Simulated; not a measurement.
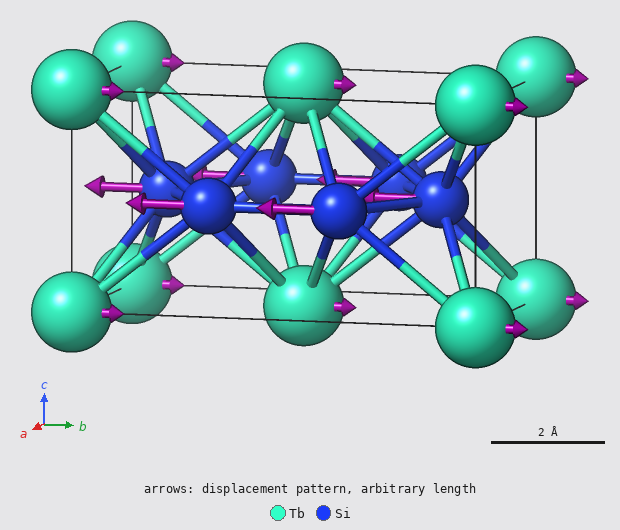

The lowest optical mode of a crystal of TbSi$_{2}$ (a generated structure), space group Cmmm (No. 65), at the zone centre. Displacements are drawn as purple arrows; their common scale and sign are arbitrary. The picture is a ball-and-stick view of the conventional cell (2 times the calculation's cell), seen slightly off an axis. Lengths and directions refer to the drawn axes.

The calculation used an electronic-structure code, DFT PBE, scalar-relativistic, plane waves, PAW; 4f electrons in the core of a trivalent norm-conserving potential.

The input:
```yaml
crystal:
  lattice:
    - [1.9491546168, -3.7398167651, 0.0]
    - [1.9491546168, 3.7398167651, 0.0]
    - [0.0, 0.0, 3.9962951563]
  atoms:
    - { symbol: Tb, position: [0.0, 0.0, 0.0] }
    - { symbol: Si, position: [0.3387706778, 0.6612293222, 0.5] }
    - { symbol: Si, position: [0.6612293222, 0.3387706778, 0.5] }
basis:
  ecutwfc: 690
kpoints:
  mp_grid: { grid: [14, 14, 12] }
hamiltonian:
  xc: pbe
  pseudopotentials:
    kind: paw
    paw: { Tb: "pseudopotentials/pbe/nc/lanthanide_3plus/Tb.nc.paw" }
scf:
  occupations: { method: fermi_dirac, width: 0.15 }
output:
  eigenvalues: true
phonons:
  method: dfpt
  eigenvectors: true
```

Command:
```bash
dft run input.yaml --threads 1 --pin off --max-ram 2560MiB --backend cpu --events-out ev --progress --plain --runs-dir out
```

The frequencies depend somewhat on the k-mesh and the smearing.

Q: Is the structure stable against all modes at this point?

A: Yes: this softest mode has a real frequency, and so have all others here. That speaks for this wave vector alone: the rest of the zone isn't judged here. This is the B₂u mode at 3.80 THz, the lowest optical level, infrared-active by symmetry. The Si sublattice moves against the Tb sublattice, along b; the kinetic energy is shared as Si 74 %, Tb 26 %. In this calculation the crystal has no gap, so free carriers would screen its infrared response.

Timing: the PBE phonon run behind this took 8.6 min of wall time on one thread of Arm Neoverse V2, with a peak memory of 2.1 GiB. The host was shared, so the time is rough. The program was a development build.
